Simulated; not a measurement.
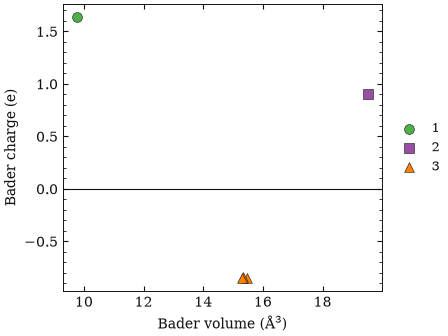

Bader charges of the atoms (positive: electrons lost), against the volumes of their basins.

Structure: KMnF3, space group P1 (No. 1), 5 atoms in the cell, a distorted cell.

Method: DFT with r2SCAN, PAW plane waves, Ueff = 1.23 eV on Mn d, spin-polarised, 4×4×4 k mesh.

Question: Which number is which element?

Answer: 1 is Mn; 2 is K; 3 is F. The Bader charges are Mn +1.64 e, K +0.90 e and F −0.85 e.

The atoms aren't at rest in this cell (largest force 1.1 eV/Å), so the relaxed material can differ.

Cost: the run behind this (5 atoms in its input) took 81 s of wall time on one thread (processor not recorded). The program was a development build.
